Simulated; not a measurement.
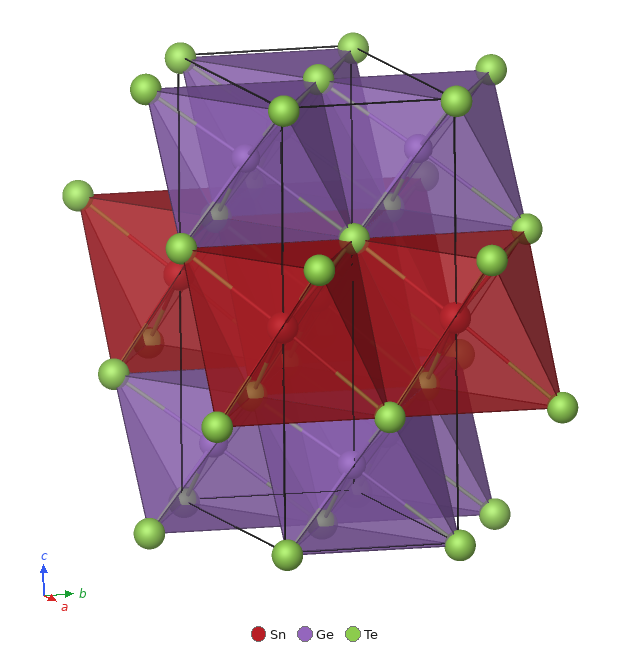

A polyhedral rendering, viewed slightly off an axis. Atoms at the boundary of the conventional unit cell (the box) are drawn once for each face, edge or corner they touch. Some neighbours outside the box are added. Cell: a = 7.78 Å, b = 4.32 Å, c = 10.66 Å, α = 90.00°, β = 91.44°, γ = 90.00°.

Starting structure: a structure type filled with these elements by a generator (whether the compound takes this form wasn't checked). Earlier steps of the study, as a rule a relaxation of our own, may have changed the cell and positions, so they can lie some per cent off the listed ones. It was the input of a calculation with the program.

State composition, symmetry and coordination.

It has the composition SnGe2Te3. The symmetry is that of Cm (No. 8), on a base-centred monoclinic lattice. It has 12 atoms to the cell (2 Sn, 4 Ge, 6 Te). The numbers of neighbours within bonding distance are Sn 6, Ge 6 and Te 6.

Setup: unnamed code, DFT PBE, scalar-relativistic, plane waves, PAW; plane-wave cutoff 420 eV, k-points about 0.17 Å⁻¹ apart, Gaussian smearing of 0.02 eV, no spin polarisation.

Is it conducting or gapped at this level?

A semiconductor at this level, with a gap of 0.50 eV, indirect.

How are the electrons shared out in a Bader analysis?

Sn +0.62 e; Ge +0.40 e; Te -0.52 to -0.40 e.

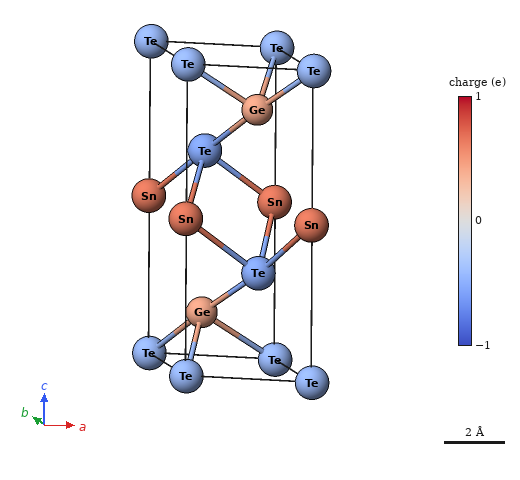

The atoms coloured by those charges. The run's cell of 6 atoms is drawn in a reduced setting, so axes and origin can differ from the first picture.

Is the structure in equilibrium?

Yes. The largest force is 0.01 eV/Å. The pressure is 0.0 GPa, close to zero.

The PBE single point behind this (6 atoms in its input) needed 2.1 min of wall time on 4 threads of Intel Xeon Platinum 8488C (Sapphire Rapids), with a peak memory of 2.4 GiB. Launch command: `dft run input.yaml --threads 4 --pin off --max-ram 8192MiB --backend cpu --events-out ev --progress --plain --runs-dir out`. The host was shared, so the time is rough. The program was a development build.
